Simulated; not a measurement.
Cu (Fd-3m, No. 227): the end point of a relaxation with DFT PBE, scalar-relativistic, plane waves, PAW; the starting structure was generated, so it need not be a known form of this composition.

```
Cu
1.0
     6.84721    0.00000    0.00000
     0.00000    6.84721    0.00000
     0.00000    0.00000    6.84721
Cu
16
Direct
  0.12500 0.12500 0.12500
  0.62500 0.87500 0.37500
  0.37500 0.12500 0.37500
  0.87500 0.87500 0.12500
  0.12500 0.62500 0.62500
  0.62500 0.37500 0.87500
  0.37500 0.62500 0.87500
  0.87500 0.37500 0.62500
  0.62500 0.12500 0.62500
  0.12500 0.87500 0.87500
  0.87500 0.12500 0.87500
  0.37500 0.87500 0.62500
  0.62500 0.62500 0.12500
  0.12500 0.37500 0.37500
  0.87500 0.62500 0.37500
  0.37500 0.37500 0.12500
```

> What will a HAADF-like image along [210] show? Simulation: incoherent imaging, intensity Z^1.7 per atom, probe width 0.50 Å, thin sample. The display is stretched by a gamma of 0.65; percentages refer to the linear signal. Shot noise was added.

The columns repeat on a rectangular net of 0.77 × 1.71 Å (plane group p2mm). All columns are alike (Cu). The shortest distance between visible columns is 0.77 Å in projection. Along the beam the structure repeats every 15.31 Å (by the cell; the image doesn't show it).

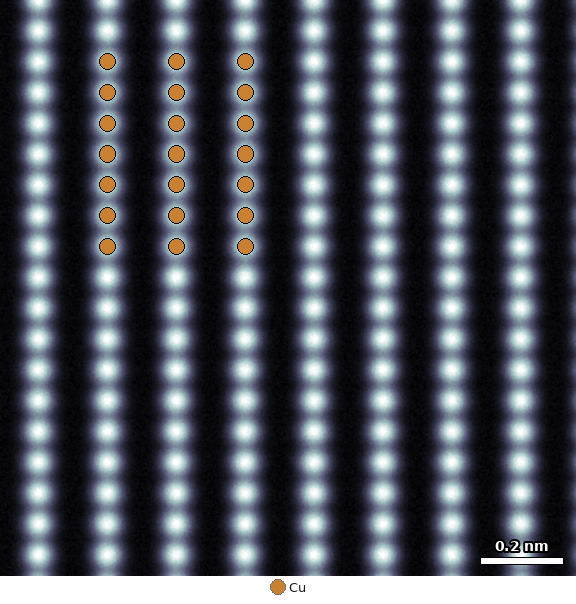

The simulated image, with the columns of the model marked in one corner.

The PBE cell relaxation behind this (4 atoms in its input) took 40 s of wall time on one thread (processor not recorded). The program was a development build.
